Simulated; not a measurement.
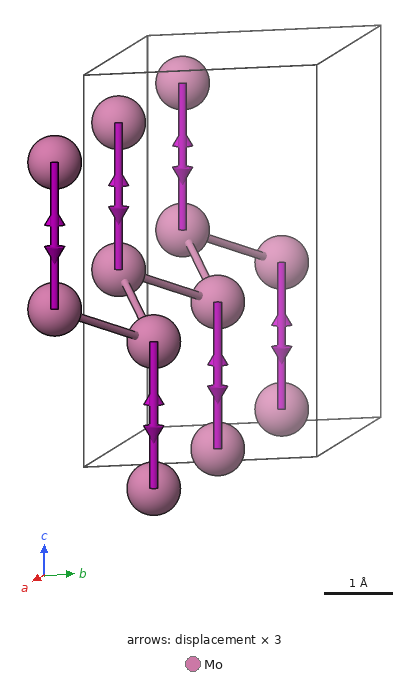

A relaxation of a crystal of Mo (built on the lonsdaleite_194 type) (coarse preliminary run). The starting structure is drawn; purple arrows show the displacements (the part carried along by the change of the cell is left out), 3 times their true length.

A ball-and-stick model of the cell of the calculation, repeated 3 × 1 × 1 with one cell outlined, seen slightly off an axis.

Case: lonsdaleite type (P6_3/mmc, No. 194).

Theory: DFT r2SCAN, scalar-relativistic, plane waves, PAW. Set-up: plane-wave cutoff 500 eV; k-point mesh 6 × 6 × 4; occupations gaussian; smearing width 0.1 eV; no spin polarisation; cell and atoms relaxed; force threshold 0.04 eV/Å; at most 70 steps.

**What happened in the run?**

After 20 accepted moves (24 points after the start) the energy has fallen by 2581 meV per atom. The largest force component goes from 1.7 to 0.02 eV/Å. The pressure goes from 73.97 to −0.02 GPa. The line search rejected the trial steps at points 11, 22 of the run, counted from 0. At 2 points the geometry stayed and the basis and grid were re-selected for the new cell (energy shift of 95.0 meV per atom at most each time). The largest moves relative to the cell, 0.51 Å, are those of Mo atoms. Cell: a = b 3.564 → 2.859 Å (−19.8 %), c 5.880 → 9.177 Å (+56.1 %). Volume +0.4 %. Among the contacts that change: Mo–Mo 3.564 → 2.859 Å, Mo–Mo 2.185 → 2.727 Å, Mo–Mo 2.205 → 2.418 Å. The space group stays P6_3/mmc (No. 194).

The r2SCAN cell relaxation behind this (4 atoms in its input) took 1.7 min of wall time on one thread (processor not recorded). The program was a development build.
